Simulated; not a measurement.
# Two runs on LaPt₂

System: LaPt₂ (24 atoms in the cell).
Method of run A: DFT, PBEsol, plane waves, PAW, Ueff = 2 eV on Pt d, no spin polarisation.

The structure was built on a prototype by a generator; it need not be a known phase. Text and figures count atoms from 1; the logs count them from 0 in places.

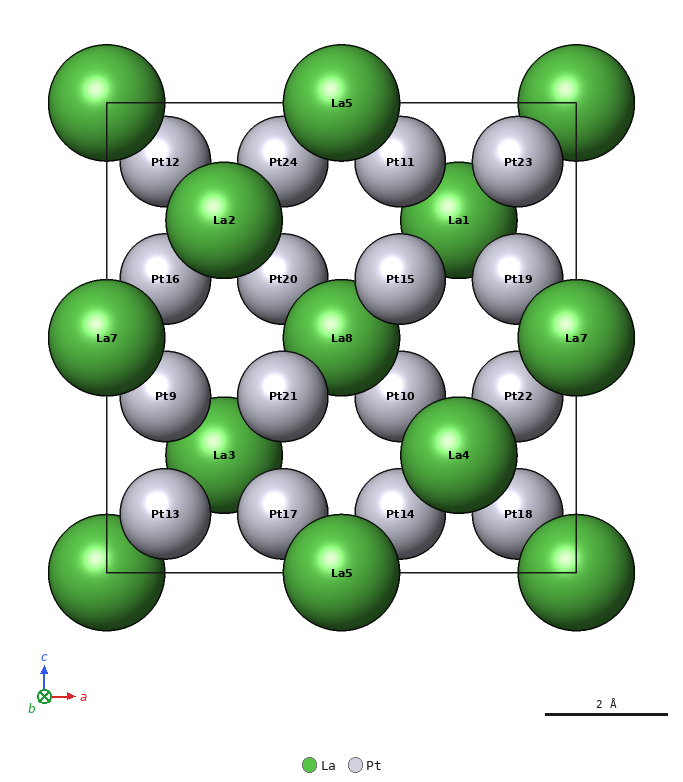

Fig. 1: The structure (spheres-only view of the cell of the calculation, along the b axis; atoms are numbered from 1 in the order of the input). An atom can appear more than once, as a periodic image.

### The input, run A
```yaml
crystal:
  lattice:
    - [7.7473697527, 0.0, 0.0]
    - [0.0, -7.7473697527, 0.0]
    - [0.0, 0.0, -7.7473697527]
  atoms:
    - { symbol: La, position: [0.75, 0.75, 0.75] }
    - { symbol: La, position: [0.25, 0.25, 0.75] }
    - { symbol: La, position: [0.25, 0.75, 0.25] }
    - { symbol: La, position: [0.75, 0.25, 0.25] }
    - { symbol: La, position: [0.5, 0.0, 0.0] }
    - { symbol: La, position: [0.0, 0.5, 0.0] }
    - { symbol: La, position: [0.0, 0.0, 0.5] }
    - { symbol: La, position: [0.5, 0.5, 0.5] }
    - { symbol: Pt, position: [0.125, 0.375, 0.375] }
    - { symbol: Pt, position: [0.625, 0.875, 0.375] }
    - { symbol: Pt, position: [0.625, 0.375, 0.875] }
    - { symbol: Pt, position: [0.125, 0.875, 0.875] }
    - { symbol: Pt, position: [0.125, 0.125, 0.125] }
    - { symbol: Pt, position: [0.625, 0.625, 0.125] }
    - { symbol: Pt, position: [0.625, 0.125, 0.625] }
    - { symbol: Pt, position: [0.125, 0.625, 0.625] }
    - { symbol: Pt, position: [0.375, 0.375, 0.125] }
    - { symbol: Pt, position: [0.875, 0.875, 0.125] }
    - { symbol: Pt, position: [0.875, 0.375, 0.625] }
    - { symbol: Pt, position: [0.375, 0.875, 0.625] }
    - { symbol: Pt, position: [0.375, 0.125, 0.375] }
    - { symbol: Pt, position: [0.875, 0.625, 0.375] }
    - { symbol: Pt, position: [0.875, 0.125, 0.875] }
    - { symbol: Pt, position: [0.375, 0.625, 0.875] }
basis:
  xc_grid: 2
kpoints:
  mp_grid: { grid: [3, 3, 3], shift: [0.0, 0.0, 0.0] }
hamiltonian:
  xc: pbesol
  hubbard: { sites: [{ species: Pt, l: d, u_eff: 2.0 }], double_counting: fll }
scf:
  occupations: { method: gaussian, width: 0.05 }
  mixing: { preconditioner: ldos }
output:
  forces: true
  eigenvalues: true
  stress: true
```

Command:
```bash
dft run input.yaml --threads 8 --pin off --max-ram 14336MiB --backend cpu --events-out ev --progress --plain --runs-dir out
```

Hardware: 8 threads of Arm Neoverse V1, 24 GiB of memory available, shared host.

### Output, shortened to warnings, some set-up lines, iterations and results (run A)
```
Basis set: ecut = 420 eV, 9045 PW (Γ), exchange–correlation on 108×108×108 points (8 copies of the dense FFT grid, shifted against one another)
Symmetry: 192 space group operations
k-points: 4 of 27
Initial density: superposition of atomic densities (chi_scale 0.1, normalization cell, long waves of neutral atoms under a Hubbard term (reshape's long-wave potential 0.00 eV rms, cloud 3.43 Å wide))
[...]
SCF iter   1: F=—  HF=-247560.844967 eV  |F-HF|=—  |Δ(HF+E_count)|=         —  Δρ=5.43e-1  dr2=3.11e3  ethr=3.10e-3  ⟨swp⟩=6.5  Hψ=3123  notcnv=0
SCF iter   2: F=—  HF=-247293.548527 eV  |F-HF|=—  |Δ(HF+E_count)|=    2.67e2  Δρ=2.42e-1  dr2=1.61e2  ethr=3.10e-3  ⟨swp⟩=14.2  Hψ=5598  notcnv=0  defer=51
SCF iter   3: F=—  HF=-247446.775652 eV  |F-HF|=—  |Δ(HF+E_count)|=    1.53e2  Δρ=1.34e-1  dr2=7.34e1  ethr=3.10e-3  ⟨swp⟩=11.0  Hψ=3744  notcnv=0  defer=119
SCF iter   4: F=—  HF=-247459.080468 eV  |F-HF|=—  |Δ(HF+E_count)|=    1.23e1  Δρ=8.79e-2  dr2=5.52e1  ethr=3.10e-3  ⟨swp⟩=4.5  Hψ=1832  notcnv=0  defer=117
SCF iter   5: F=—  HF=-247450.870411 eV  |F-HF|=—  |Δ(HF+E_count)|=    8.21e0  Δρ=5.62e-2  dr2=2.56e1  ethr=3.10e-3  ⟨swp⟩=5.0  Hψ=1349  notcnv=0  defer=117
[... 8 lines ...]
SCF iter  14: F=—  HF=-247441.771753 eV  |F-HF|=—  |Δ(HF+E_count)|=   8.29e-6  Δρ=1.10e-4  dr2=1.19e-4  ethr=4.18e-8  ⟨swp⟩=2.5  Hψ=1283  notcnv=0  defer=117
SCF iter  15: F=—  HF=-247441.771751 eV  |F-HF|=—  |Δ(HF+E_count)|=   1.90e-6  Δρ=1.05e-5  dr2=6.21e-7  ethr=3.16e-8  ⟨swp⟩=2.5  Hψ=1054  notcnv=0  defer=117
SCF iter  16: F=—  HF=-247441.773016 eV  |F-HF|=—  |Δ(HF+E_count)|=   1.26e-3  Δρ=6.25e-6  dr2=3.25e-7  ethr=1.65e-10  ⟨swp⟩=4.0  Hψ=1789  notcnv=0  defer=117
SCF iter  17: F=-247441.773016 eV  HF=-247441.773016 eV  |F-HF|=1.81e-8  |Δ(HF+E_count)|=   3.14e-8  Δρ=1.59e-6  dr2=1.99e-8  ethr=2.66e-11  ⟨swp⟩=22.0  Hψ=7908  notcnv=0
SCF 1 converged in 17 iterations: F = -247441.773016 eV  dr2 = 1.99e-8
SCF converged after 17 iterations
Free energy (F): -247441.773016 eV
Harris-Foulkes:  -247441.773016 eV  (|F-HF|=1.81e-8)
Internal energy: -247441.734562 eV  (E = F + TS)
E sigma→0 (E₀):  -247441.753789 eV
Entropy (-TS):   -0.038454 eV (-1.602 meV/atom)
Fermi energy:    19.395298 eV
--- Per-component energies (eV) ---
  E_band       = -2905.046147
  E_kinetic    = 11804.049052
  E_local      = -34867.049419  (includes V_loc(G=0)·N_el)
  E_nonlocal   = 4029.950528
  E_hartree    = 13746.890453
  E_xc         = -5298.072627
  E_vxc        = -6050.453292  (∫ρ·V_xc dr)
  E_hubbard    = 14.360030  (on-site DFT+U / exact-exchange correction)
  E_vhub       = -115.206791  (the Hubbard potential's part of the band-sum identity)
  E_paw        = -191704.670448  (= ΣΔE_a)
  E_vpaw       = -5200.096212  (= ΣTr[D̂ρ^β])
  E_aug_tail   = 0.002854  (compensation charges beyond the density's cutoff)
  E_ewald      = -45173.142760
  E_core_change = 5.947775  (= ΣΔE_core)
  E_smearing   = -0.038454  (= −TS)
  E_closure    = -0.000000  (closes the sum)
  Σ components = -247441.773016   (vs F -247441.773016, Δ=0.00e0)
--- Forces (eV/Å), atoms counted from 1 ---
  atom   1  La    -0.00000000    -0.00000000     0.00000000
  atom   2  La     0.00000000     0.00000000     0.00000000
  atom   3  La     0.00000000    -0.00000000    -0.00000000
  atom   4  La     0.00000000     0.00000000     0.00000000
  atom   5  La    -0.00000000    -0.00000000     0.00000000
  atom   6  La     0.00000000     0.00000000     0.00000000
  atom   7  La     0.00000000    -0.00000000     0.00000000
  atom   8  La    -0.00000000    -0.00000000     0.00000000
  atom   9  Pt     0.00000000     0.00000000     0.00000000
  atom  10  Pt     0.00000000    -0.00000000    -0.00000000
  atom  11  Pt    -0.00000000     0.00000000    -0.00000000
  atom  12  Pt     0.00000000     0.00000000    -0.00000000
  atom  13  Pt     0.00000000     0.00000000    -0.00000000
  atom  14  Pt    -0.00000000    -0.00000000     0.00000000
  atom  15  Pt    -0.00000000    -0.00000000    -0.00000000
  atom  16  Pt     0.00000000     0.00000000     0.00000000
  atom  17  Pt    -0.00000000     0.00000000     0.00000000
  atom  18  Pt    -0.00000000    -0.00000000     0.00000000
  atom  19  Pt     0.00000000    -0.00000000     0.00000000
  atom  20  Pt     0.00000000    -0.00000000     0.00000000
  atom  21  Pt    -0.00000000    -0.00000000     0.00000000
  atom  22  Pt    -0.00000000     0.00000000     0.00000000
  atom  23  Pt     0.00000000     0.00000000     0.00000000
  atom  24  Pt     0.00000000    -0.00000000    -0.00000000
  max |Σ_I F_I| component: 9.69e-18 eV/Å
--- Stress (GPa, compression-positive) ---
        1.597902      -0.000000      -0.000000
[...]
```

The input of run B differs as follows (lines with − go, lines with + come):
```diff
+  ecutwfc: 420
-  hubbard: { sites: [{ species: Pt, l: d, u_eff: 2.0 }], double_counting: fll }
-  mixing: { preconditioner: ldos }
```

What does this change do to the results?

The total energies belong to different models, so their difference says nothing on which is more stable or more accurate. The pressure goes from 1.60 to −0.15 GPa. The SCF takes 7 iterations against 17. On the same kind of shared host run B took about 0.34 times as long. The two runs start from different initial densities, which also moves the count.

### Output, shortened to warnings, some set-up lines, iterations and results (run B)
```
Basis set: ecut = 420 eV, 9045 PW (Γ), exchange–correlation on 108×108×108 points (8 copies of the dense FFT grid, shifted against one another)
Symmetry: 192 space group operations
k-points: 4 of 27
Initial density: superposition of atomic densities (neutral atoms: chi_scale 0, normalization atom), corrected by the library's trained network
[...]
SCF iter   1: F=—  HF=-247456.873719 eV  |F-HF|=—  |Δ(HF+E_count)|=         —  Δρ=7.82e-3  dr2=3.74e-1  ethr=1.77e-3  ⟨swp⟩=6.8  Hψ=3837  notcnv=0
SCF iter   2: F=—  HF=-247456.810448 eV  |F-HF|=—  |Δ(HF+E_count)|=   6.33e-2  Δρ=2.12e-3  dr2=1.66e-2  ethr=9.95e-5  ⟨swp⟩=2.2  Hψ=1622  notcnv=0  defer=93
SCF iter   3: F=—  HF=-247456.808700 eV  |F-HF|=—  |Δ(HF+E_count)|=   1.75e-3  Δρ=1.22e-3  dr2=5.57e-3  ethr=4.41e-6  ⟨swp⟩=2.0  Hψ=1401  notcnv=0  defer=93
SCF iter   4: F=—  HF=-247456.807974 eV  |F-HF|=—  |Δ(HF+E_count)|=   7.26e-4  Δρ=1.77e-4  dr2=1.19e-4  ethr=1.48e-6  ⟨swp⟩=2.2  Hψ=1338  notcnv=0  defer=93
SCF iter   5: F=—  HF=-247456.807923 eV  |F-HF|=—  |Δ(HF+E_count)|=   5.08e-5  Δρ=3.67e-5  dr2=5.25e-6  ethr=3.16e-8  ⟨swp⟩=2.0  Hψ=1424  notcnv=0  defer=93
SCF iter   6: F=—  HF=-247456.809203 eV  |F-HF|=—  |Δ(HF+E_count)|=   1.28e-3  Δρ=8.50e-6  dr2=3.69e-7  ethr=1.40e-9  ⟨swp⟩=2.2  Hψ=1417  notcnv=0  defer=100
SCF iter   7: F=-247456.809202 eV  HF=-247456.809202 eV  |F-HF|=4.07e-9  |Δ(HF+E_count)|=   4.78e-8  Δρ=1.72e-6  dr2=1.55e-8  ethr=2.66e-11  ⟨swp⟩=12.5  Hψ=4290  notcnv=0
SCF 1 converged in 7 iterations: F = -247456.809202 eV  dr2 = 1.55e-8
SCF converged after 7 iterations
Free energy (F): -247456.809202 eV
Harris-Foulkes:  -247456.809202 eV  (|F-HF|=4.07e-9)
Internal energy: -247456.757869 eV  (E = F + TS)
E sigma→0 (E₀):  -247456.783536 eV
Entropy (-TS):   -0.051334 eV (-2.139 meV/atom)
Fermi energy:    19.559793 eV
--- Per-component energies (eV) ---
  E_band       = -2887.861831
  E_kinetic    = 11777.536662
  E_local      = -34737.107191  (includes V_loc(G=0)·N_el)
  E_nonlocal   = 4015.774971
  E_hartree    = 13647.066582
  E_xc         = -5295.528309
  E_vxc        = -6047.194088  (∫ρ·V_xc dr)
  E_paw        = -191697.308439  (= ΣΔE_a)
  E_vpaw       = -5190.990992  (= ΣTr[D̂ρ^β])
  E_aug_tail   = 0.002841  (compensation charges beyond the density's cutoff)
  E_ewald      = -45173.142760
  E_core_change = 5.947775  (= ΣΔE_core)
  E_smearing   = -0.051334  (= −TS)
  E_closure    = -0.000000  (closes the sum)
  Σ components = -247456.809202   (vs F -247456.809202, Δ=0.00e0)
--- Forces (eV/Å), atoms counted from 1 ---
  atom   1  La     0.00000000    -0.00000000     0.00000000
  atom   2  La     0.00000000    -0.00000000    -0.00000000
  atom   3  La    -0.00000000    -0.00000000     0.00000000
  atom   4  La     0.00000000     0.00000000    -0.00000000
  atom   5  La    -0.00000000     0.00000000     0.00000000
  atom   6  La    -0.00000000    -0.00000000    -0.00000000
  atom   7  La     0.00000000    -0.00000000    -0.00000000
  atom   8  La    -0.00000000    -0.00000000     0.00000000
  atom   9  Pt     0.00000000     0.00000000    -0.00000000
  atom  10  Pt     0.00000000     0.00000000     0.00000000
  atom  11  Pt    -0.00000000     0.00000000    -0.00000000
  atom  12  Pt    -0.00000000     0.00000000    -0.00000000
  atom  13  Pt     0.00000000     0.00000000     0.00000000
  atom  14  Pt    -0.00000000    -0.00000000    -0.00000000
  atom  15  Pt    -0.00000000    -0.00000000     0.00000000
  atom  16  Pt    -0.00000000     0.00000000    -0.00000000
  atom  17  Pt     0.00000000     0.00000000    -0.00000000
  atom  18  Pt    -0.00000000     0.00000000     0.00000000
  atom  19  Pt    -0.00000000     0.00000000    -0.00000000
  atom  20  Pt    -0.00000000     0.00000000     0.00000000
  atom  21  Pt    -0.00000000    -0.00000000     0.00000000
  atom  22  Pt    -0.00000000     0.00000000    -0.00000000
  atom  23  Pt    -0.00000000     0.00000000    -0.00000000
  atom  24  Pt    -0.00000000     0.00000000    -0.00000000
  max |Σ_I F_I| component: 6.36e-18 eV/Å
--- Stress (GPa, compression-positive) ---
       -0.149286      -0.000000      -0.000000
       -0.000000      -0.149286      -0.000000
        0.000000       0.000000      -0.149286
  P = ⅓ Tr σ = -0.1493 GPa (-1.493 kbar)
```

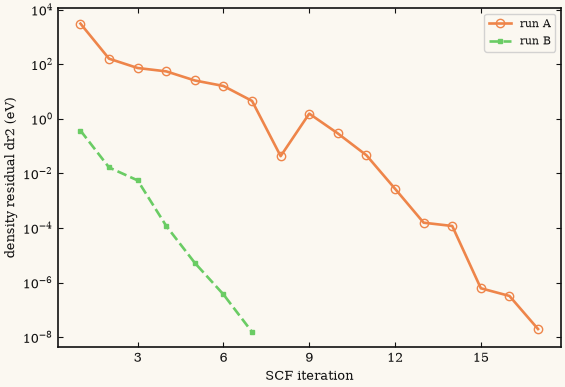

Fig. 2: Convergence of the two runs: density residual dr2 against the SCF iteration. Run A takes 17 iterations in all, and run B takes 7.

### The two runs side by side

| quantity | run A | run B |
| --- | --- | --- |
| outcome | converged | converged |
| free energy per atom (eV) | −10310.0739 | −10310.7004 |
| energy per atom, smearing taken to zero (eV) | −10310.0731 | −10310.6993 |
| gap on the mesh (eV) | 0.00 | 0.00 |
| pressure (GPa) | 1.60 | −0.15 |
| largest force (eV/Å) | 0.000 | 0.000 |
| SCF iterations | 17 | 7 |
| irreducible k-points | 4 | 4 |
| plane waves at Γ | 9045 | 9045 |
| wall time (shared host) | 17 s | 5.7 s |

For both runs: Spin–orbit coupling is left out, which matters for Pt.
